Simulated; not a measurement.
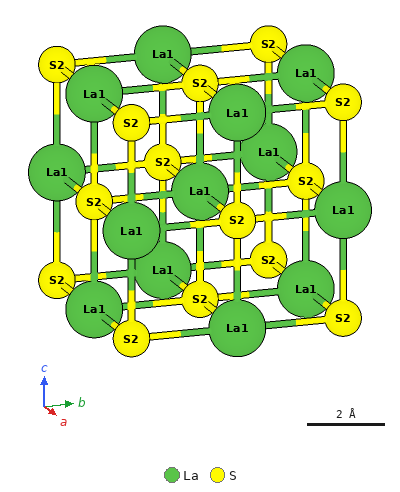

Fig. 1: The structure (ball-and-stick view of the cell 4 times as large as that of the calculation, set on its symmetry axes, seen slightly off an axis; atoms are numbered from 1 in the order of the input).

# Run report: LaS, density-of-states calculation

- system: LaS (Fm-3m, 2 atoms in the cell)
- method: DFT PBE, spin-orbit coupling, plane waves, PAW

Figures and captions count atoms from 1; the log counts them from 0 in places.

**Log**
```
La: projections on atomic orbitals take those of the free atom [Kr 4d10] 4f0 5s2 5p6 5d1 6s2, of charge +0.00 (hamiltonian.pseudopotentials.projection_atoms); the dataset's partial waves leave at most 8.5e-6 of an orbital's norm unspanned inside its sphere
Engine: dft, aarch64-unknown-linux-gnu
Pseudopotentials: kind: paw_fr
Pseudopotential: La, paw_fr, valence charge 11, recommended cutoff 420 eV (normal), La.paw#standard-fr
Pseudopotential: S, paw_fr, valence charge 6, recommended cutoff 420 eV (normal), S.paw#standard-fr
Functional definition: PBE
  parameter kappa = 0.804
  parameter beta = 0.06672455060314922
  exchange = pbe_x(kappa = kappa, mu = beta*pi^2/3)
  correlation = pbe_c(beta = beta)
non-collinear run that drives no moment, with spin-orbit: no starting moment large enough to seed its density (crystal.atoms[].spin), no starting occupations that ask for one, no magnetisation constraint and no magnetic field, so the semilocal B_xc is pinned to zero
Crystal: 2 atoms, lattice volume = 50.886 Å³
Basis set: ecut = 420 eV, 965 PW (Γ), exchange–correlation on 60×60×60 points (8 copies of the dense FFT grid, shifted against one another)
Bands: 26, of which v1, the nominal top of the filled ones, is band 17 counted from 1 (16 counted from 0)
Symmetry: 48 space group operations + 48 with time reversal
Magnetic group: BNS 225.117 (UNI 1619), of the structure as read, at distance tolerance 3.7e-5 Å
k-points: 47 of 1000
Projection manifold: j_resolved (fully-relativistic pseudo-atomic orbitals)
Non-local potential: La, projectors of the file, l = 0: 3, l = 1: 4, l = 2: 4, l = 3: 6
Non-local potential: S, projectors of the file, l = 0: 2, l = 1: 4, l = 2: 4
PAW form: soft (Blöchl's): semilocal exchange-correlation on the pseudo side does not see the compensation charge
PAW one-centre angular grid: La, 590 points (default); XC on 64 Gauss nodes
PAW one-centre angular grid: S, 110 points (default); XC on 64 Gauss nodes
Initial density: superposition of atomic densities (chi_scale 0.1, normalization cell, long waves kept (reshape's long-wave potential 0.00 eV rms))
Initial wavefunctions: pseudopotential atomic-orbital guess
Functional: x = pbe(κ = 0.804, μ = 0.2195149727645171), c = pbe(β = 0.06672455060314922)
SCF iter   1: F=—  HF=-7161.933820 eV  |F-HF|=—  |Δ(HF+E_count)|=         —  Δρ=2.45e-2  dr2=4.74e-1  dr2_m=0.00e0 (ungated)  ethr=3.10e-3  |M|=0.00e0 ∫|m|=0.00e0 μB  |m|>n=0.0e0 m-floor=0.0e0 τ_xc=0.0e0  β_m=0.30  ⟨swp⟩=4.9  Hψ=3268  notcnv=0
preconditioner: auto → Kerker (q_TF=auto, 2.273 Å⁻¹)  [metal: Δε(μ)=0.048 eV  Ē_g=11.266 eV  σ=0.050 eV  W_gap=0.43  n_scr=14 (ndim 8)  ℏωp=20.2 eV  f_vac=0.000  D(μ)=0.81/eV (n_scr^D=0)]
spin=Noncollinear: Kerker preconditioning applied to the charge; magnetization (m_x, m_y, m_z) channels mix plain (no charge-response kernel on spin).
SCF iter   2: F=—  HF=-7161.858695 eV  |F-HF|=—  |Δ(HF+E_count)|=   7.51e-2  Δρ=1.64e-2  dr2=1.88e-1  dr2_m=0.00e0 (ungated)  ethr=2.79e-3  |M|=0.00e0 ∫|m|=0.00e0 μB  |m|>n=0.0e0 m-floor=0.0e0 τ_xc=0.0e0  β_m=0.54  ⟨swp⟩=2.9  Hψ=1025  notcnv=0  defer=138
SCF iter   3: F=—  HF=-7161.819027 eV  |F-HF|=—  |Δ(HF+E_count)|=   3.97e-2  Δρ=4.98e-3  dr2=1.42e-2  dr2_m=0.00e0 (ungated)  ethr=1.11e-3  |M|=0.00e0 ∫|m|=0.00e0 μB  |m|>n=0.0e0 m-floor=0.0e0 τ_xc=0.0e0  β_m=0.75  ⟨swp⟩=3.5  Hψ=1019  notcnv=0  defer=140
SCF iter   4: F=—  HF=-7161.818149 eV  |F-HF|=—  |Δ(HF+E_count)|=   8.79e-4  Δρ=1.18e-3  dr2=1.08e-3  dr2_m=0.00e0 (ungated)  ethr=8.33e-5  |M|=0.00e0 ∫|m|=0.00e0 μB  |m|>n=0.0e0 m-floor=0.0e0 τ_xc=0.0e0  β_m=0.88  ⟨swp⟩=3.4  Hψ=1119  notcnv=0  defer=140
SCF iter   5: F=—  HF=-7161.818275 eV  |F-HF|=—  |Δ(HF+E_count)|=   1.26e-4  Δρ=2.58e-4  dr2=3.06e-5  dr2_m=0.00e0 (ungated)  ethr=6.38e-6  |M|=0.00e0 ∫|m|=0.00e0 μB  |m|>n=0.0e0 m-floor=0.0e0 τ_xc=0.0e0  β_m=0.94  ⟨swp⟩=2.1  Hψ=844  notcnv=0  defer=140
SCF iter   6: F=—  HF=-7161.818297 eV  |F-HF|=—  |Δ(HF+E_count)|=   2.21e-5  Δρ=6.14e-5  dr2=1.84e-6  dr2_m=0.00e0 (ungated)  ethr=1.80e-7  |M|=0.00e0 ∫|m|=0.00e0 μB  |m|>n=0.0e0 m-floor=0.0e0 τ_xc=0.0e0  β_m=0.97  ⟨swp⟩=2.4  Hψ=991  notcnv=0  defer=138
SCF iter   7: F=-7161.818298 eV  HF=-7161.818298 eV  |F-HF|=2.08e-8  |Δ(HF+E_count)|=   1.01e-6  Δρ=9.21e-6  dr2=2.82e-8  dr2_m=0.00e0 (ungated)  ethr=5.88e-10  |M|=0.00e0 ∫|m|=0.00e0 μB  |m|>n=0.0e0 m-floor=0.0e0 τ_xc=0.0e0  ⟨swp⟩=15.5  Hψ=5477  notcnv=0
SCF 1 converged in 7 iterations: F = -7161.818298 eV  dr2 = 2.82e-8
  greatest PAW one-centre occupation: 0.971 electrons in one spin orbital (limit 2), on the La atom at site 0 (counted from 0), in its partial waves of l = 0
```

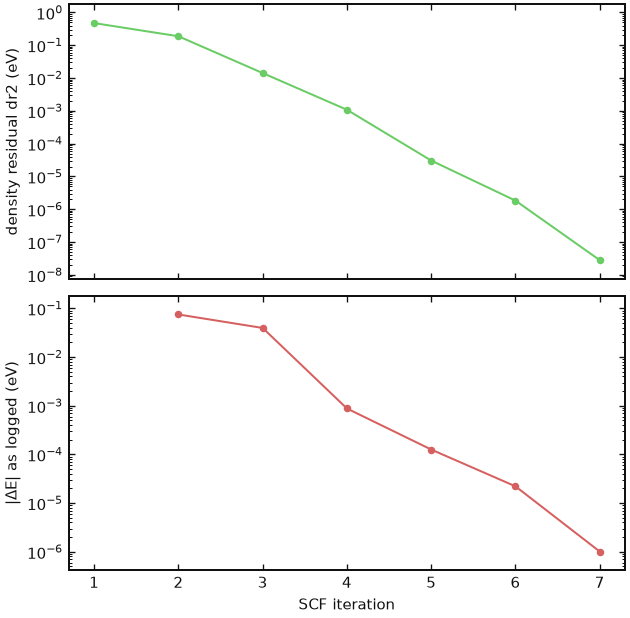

Fig. 2: Convergence of the self-consistent field: density residual dr2 and size of the energy change against the SCF iteration. The residual falls at every step.

```
SCF converged after 7 iterations
Magnetization: |M| = 0.0000 μB,  M = (+0.0000, +0.0000, +0.0000) μB
Absolute magnetization: 0.0000 μB (∫|m|)
  site 0: m = (+0.0000, +0.0000, +0.0000) μB, |m| = 0.0000 μB  (R = 1.21 Å)
  site 1: m = (+0.0000, +0.0000, +0.0000) μB, |m| = 0.0000 μB  (R = 1.21 Å)
Free energy (F): -7161.818298 eV
Harris-Foulkes:  -7161.818298 eV  (|F-HF|=2.08e-8)
Internal energy: -7161.817614 eV  (E = F + TS)
E sigma→0 (E₀):  -7161.817956 eV
Entropy (-TS):   -0.000684 eV (-0.342 meV/atom)
Fermi energy:    11.606746 eV
--- Per-component energies (eV) ---
  E_band       = -24.477845
  E_kinetic    = 300.634108
  E_local      = -396.011937  (includes V_loc(G=0)·N_el)
  E_nonlocal   = 124.571716
  E_hartree    = 126.327692
  E_xc         = -237.563456
  E_vxc        = -236.556336  (∫ρ·V_xc dr)
  E_paw        = -6022.673891  (= ΣΔE_a)
  E_vpaw       = -69.772598  (= ΣTr[D̂ρ^β])
  E_aug_tail   = 0.000001  (compensation charges beyond the density's cutoff)
  E_ewald      = -1057.101847
  E_smearing   = -0.000684  (= −TS)
  E_closure    = 0.000000  (closes the sum)
  Σ components = -7161.818298   (vs F -7161.818298, Δ=0.00e0)
--- Forces (eV/Å), atoms counted from 1 ---
  atom   1  La     0.00000000    -0.00000000     0.00000000
  atom   2  S     -0.00000000     0.00000000    -0.00000000
  max |Σ_I F_I| component: 1.10e-29 eV/Å
--- Stress (GPa, compression-positive) ---
       -0.018404      -0.000000       0.000000
       -0.000000      -0.018404       0.000000
        0.000000       0.000000      -0.018404
  P = ⅓ Tr σ = -0.0184 GPa (-0.184 kbar)
--- Band table (eV; the first three rows and the last of 47) ---
  k-point 0: bands = ["-21.5152", "-21.5152", "-6.7783", "-6.7783", "-4.3149", "-4.3149", "-4.3149", "-4.3149", "-2.3322", "-2.3322", "8.1909", "8.1909", "8.3440", "8.3440", "8.3440", "8.3440", "11.7421", "11.7421", "11.7421", "11.7421", "11.8322", "11.8322", "12.7338", "12.7338", "12.7338", "12.7338"]
  k-point 1: bands = ["-21.5084", "-21.5084", "-6.8118", "-6.8118", "-4.4584", "-4.4584", "-4.3206", "-4.3206", "-2.1362", "-2.1362", "7.9263", "7.9263", "8.0813", "8.0813", "8.1381", "8.1381", "11.7114", "11.7114", "11.8848", "11.8848", "11.9439", "11.9439", "12.9208", "12.9208", "12.9351", "12.9351"]
  k-point 2: bands = ["-21.4905", "-21.4905", "-6.9038", "-6.9038", "-4.7404", "-4.7404", "-4.3354", "-4.3354", "-1.7094", "-1.7094", "7.2369", "7.2369", "7.6373", "7.6373", "7.6952", "7.6952", "11.7345", "11.7345", "12.2510", "12.2510", "12.2955", "12.2955", "13.1518", "13.1518", "13.1913", "13.1913"]
  k-point 46: bands = ["-21.4211", "-21.4211", "-7.1073", "-7.1073", "-4.8999", "-4.8999", "-4.8154", "-4.8154", "-1.7109", "-1.7109", "6.9766", "6.9766", "7.6985", "7.6985", "7.9153", "7.9153", "11.4096", "11.4096", "12.5394", "12.5394", "13.1384", "13.1384", "13.3055", "13.3055", "13.3662", "13.3662"]
--- Löwdin populations: 2 sites ---
  site symbol       q [e]
     0     La     10.7601
     1      S      6.1815
  spilling = 0.003431 (of n_electrons = 17.000000)
--- Occupation matrices: 1 shell (Löwdin-built; ε = 2.00e-2, provisional) ---
  La0 f_4F: site group Oh (m-3m)
  La0 f_4F spinor Tr n = 0.2532  λ = 0.012 0.012 0.012 0.012 0.012 0.012 0.015 0.015 0.024 0.024 0.026 0.026 0.026 0.026  [14× z3 0.14 (T1u 0.43) G3/2u(0.57)]
  Tr n, λ and their labels are of the run-group-symmetrised matrices; stabiliser: 96 of 96 elements of G0×{1,Θ} (closed), max defect 1.5e-16 at τ = 4.2e-3
```

**File populations.tsv**
```
# site	symbol	l	j	q
# orbitals = lowdin
# n_electrons = 17.000000
# spilling = 0.003431
# projection_atom_La: [Kr 4d10] 4f0 5s2 5p6 5d1 6s2
0	La	0_5S	0.5	1.950375
0	La	0_6S	0.5	0.388079
0	La	1_5P	0.5	1.991105
0	La	1_5P	1.5	3.976653
0	La	2_5D	1.5	0.895283
0	La	2_5D	2.5	1.305489
0	La	3_4F	2.5	0.114722
0	La	3_4F	3.5	0.138432
1	S	0_3S	0.5	1.613565
1	S	1_3P	0.5	1.530076
1	S	1_3P	1.5	3.037896
```

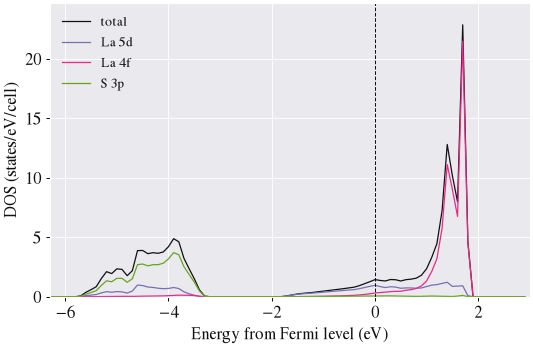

Fig. 3: Density of states (projected on Löwdin-orthogonalised atomic shells), with energies from the Fermi level. There are states at the Fermi level: a metal at this level of theory.

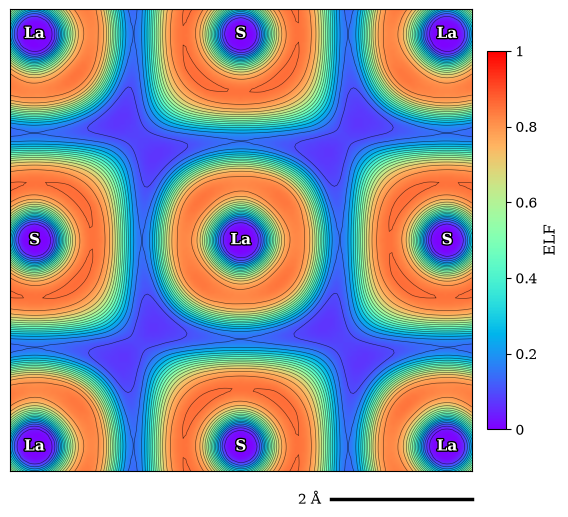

Fig. 4: ELF on the (001) plane of the conventional cell. The plane passes through La and S nuclei. La–S (2.94 Å): the ELF peaks at about 0.85 in the valence shell of S, 0.8 Å from its nucleus, and drops to about 0.15 between the two atoms (no shared pair; the contact is polar). The strong features right at La lie inside the PAW spheres (semicore, d or f shells) and say nothing about bonding. The plotted fields are those of the smooth pseudo-waves, so they aren't physical inside the PAW spheres.

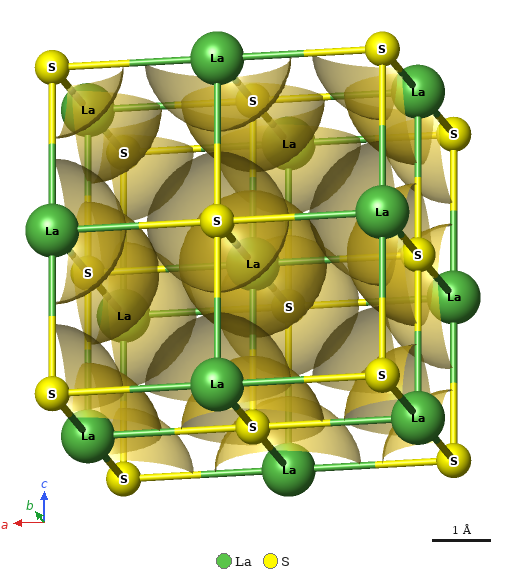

Fig. 5: Isosurface of the valence charge density (pseudo) at 0.3 e/Å³ (yellow), seen at an oblique angle. Sticks mark near contacts. The outline is the cell set on symmetry axes. At this value the density breaks into separate islands; it holds about 75 % of the electrons treated as valence (semicore included). It is pinched off along the La–S (2.94 Å) contacts. On the grid the lowest density along these lines, outside the cores, is 0.23 e/Å³ (La–S, 2.94 Å).

The run was set up as follows.

**Input**
```yaml
crystal:
  lattice:
    - [0.0, 2.9411816581, 2.9411816581]
    - [2.9411816581, 0.0, 2.9411816581]
    - [2.9411816581, 2.9411816581, 0.0]
  atoms:
    - { symbol: La, position: [0.5, 0.5, 0.5] }
    - { symbol: S, position: [0.0, 0.0, 0.0] }
basis:
  ecutwfc: 420
  ecutrho_ratio: 4
kpoints:
  mp_grid: { grid: [10, 10, 10] }
hamiltonian:
  xc: pbe
scf:
  occupations: { method: gaussian, width: 0.05 }
output:
  forces: true
  stress: true
  eigenvalues: true
  populations: true
  hubbard: { sites: [{ species: La, l: f }] }
  dos: { projected: true, de: 0.02 }
  write_density: true
  write_potential: true
  elf: true
  volumetric_format: npy
magnetization:
  noncollinear: true
  spin_orbit: true
```

Launch command:
```bash
dft run input.yaml --threads 2 --pin off --max-ram 3072MiB --backend cpu --events-out ev --progress --plain --runs-dir out
```

**Results in brief**

```json
{"quantity": "outcome", "value": "converged"}
{"quantity": "space group (tolerance 0.01 Å)", "value": "Fm-3m (225)"}
{"quantity": "electrons treated", "value": "17"}
{"quantity": "free energy", "value": "−7161.8183 eV"}
{"quantity": "Fermi energy", "value": "11.607 eV"}
{"quantity": "gap on the k-point mesh", "value": "none (metallic)"}
{"quantity": "net moment of the cell", "value": "0.00 μB"}
{"quantity": "integrated absolute moment", "value": "0.00 μB"}
{"quantity": "pressure", "value": "−0.02 GPa"}
{"quantity": "largest force (length of the vector)", "value": "under 0.001 eV/Å"}
{"quantity": "hardware", "value": "2 threads of Arm Neoverse N1, 60 GiB of memory available, shared host"}
{"quantity": "wall time", "value": "19 s (CPU time 34 s)"}
{"quantity": "peak memory", "value": "0.51 GiB"}
```
